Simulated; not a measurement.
In3GaAs4

```xyz
8
Lattice="4.2880 0.0000 0.0000 -2.1440 3.7135 0.0000 0.0000 0.0000 14.1360" Properties=species:S:1:pos:R:3 pbc="T T T"
In    0.0000    0.0000    3.5415
In    2.1440    1.2378   14.0584
In    2.1440    1.2378    7.1628
Ga    0.0000    0.0000   10.6124
As    0.0000    0.0000    6.2171
As    0.0000    0.0000   13.1161
As    2.1440    1.2378    2.5985
As    2.1440    1.2378    9.8532
```

Space group P3m1; a structure generated by program, which may or may not match a known phase.

Computed with an electronic-structure code, DFT PBE, scalar-relativistic, plane waves, PAW.

What will maps of the valence pseudo-density and electron localisation function show?

Ga–As (2.50 Å): ρ is about 0.46 e/Å³ halfway, with its minimum of 0.4 e/Å³ about 1.1 Å from Ga; the ELF peaks at about 0.80 between the atoms.
In–As (2.68 Å): the density is about 0.38 e/Å³ at the midpoint; the ELF peaks at about 0.75 between the atoms.
In–As (2.68 Å): ρ is about 0.38 e/Å³ halfway; the ELF peaks at about 0.75 between the atoms.
Bader's partition of the density gives In +0.74, Ga +0.66 and As −0.75 to −0.67 e.

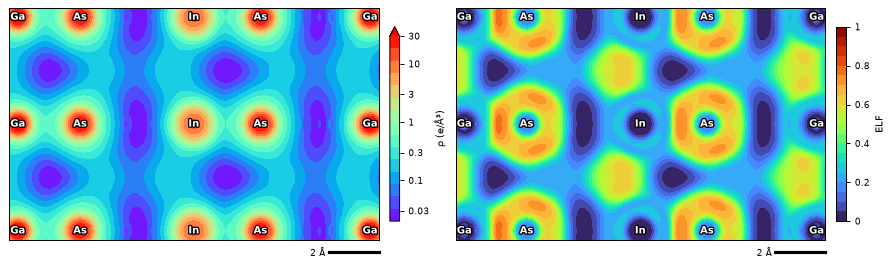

Computed valence pseudo-density and electron localisation function on the (11̄0) plane of the conventional cell, in this order. 

Core electrons are frozen (PAW), and the valence fields are smoothed inside the atomic spheres.

The PBE single point behind this (8 atoms in its input) took 65 s on 4 threads of Intel Xeon 6975P-C (Granite Rapids), with a peak memory of 1.9 GiB. Launch command: `dft run input.yaml --threads 4 --pin off --max-ram 8192MiB --backend cpu --events-out ev --progress --plain --runs-dir out`. The host was shared, and the program was a development build.
